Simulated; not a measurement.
System: ZrC, space group Fm-3m (No. 225) (one of a set of cubic test structures, which need not be the stable phase).

One of the inputs:
```
crystal:
  lattice:
    - [0.0, 2.339194154633, 2.339194154633]
    - [2.339194154633, 0.0, 2.339194154633]
    - [2.339194154633, 2.339194154633, 0.0]
  atoms:
    - { symbol: Zr, position: [0.0, 0.0, 0.0] }
    - { symbol: C, position: [0.5, 0.5, 0.5] }
kpoints:
  mp_grid: { grid: [4, 4, 4] }
hamiltonian:
  xc: hse06
  pseudopotentials: { kind: paw, source: dft }
scf:
  occupations: { method: fermi_dirac, width: 0.1 }
  convergence: { dr2_threshold: "1e-10 eV" }
  exx: { energy_threshold: "2e-8 eV", singularity: regularized }
output:
  forces: true
  stress: true
  eigenvalues: true
```

Run as:
```bash
dft run input.yaml --threads 2
```

Calculation (development build): equation of state of a cubic crystal from periodic Kohn-Sham density functional theory without spin, third-order Birch-Murnaghan fit to the free energies; pressure corrected for the finite basis. Level: HSE06.

- structure type: rock salt
- atoms in cell: 2
- space group number: 225
- lattice centring: face-centred primitive
- k mesh: 4×4×4
- occupation method: Fermi–Dirac
- occupation width: 0.1 eV
- wave cutoff: 820 eV
- datasets: hand-made PAW
- density tolerance: 1e-10 eV
- bands: 12
- density cutoff ratio: 4
- search for lower states: default
- exchange singularity: regularized

Describe the result: the energy above the lowest point against volume. The volume takes the values 12.02, 12.41, 12.80, 13.19, 13.58 Å³/atom.

A third-order Birch–Murnaghan fit gives V0 = 12.86 Å³/atom, B0 = 228 GPa and B′ = 4.3. The energy above the lowest point is 43.9 meV/atom at volume 12.02 Å³/atom and 26.4 meV/atom at 13.58 Å³/atom; the lowest computed point is at volume 12.80 Å³/atom (0.0 meV/atom).

```tsv
volume (Å³/atom)	energy above the lowest point (meV/atom)
12.02	43.9
12.41	11.6
12.80	0.0
13.19	5.8
13.58	26.4
```

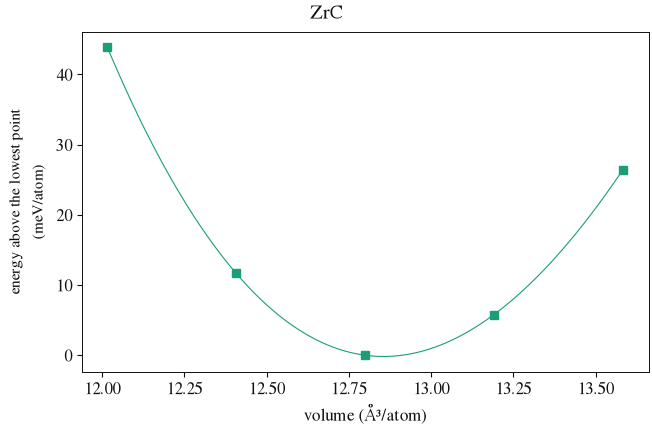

Limits of the calculation: coarse k-mesh, values are not converged in k.
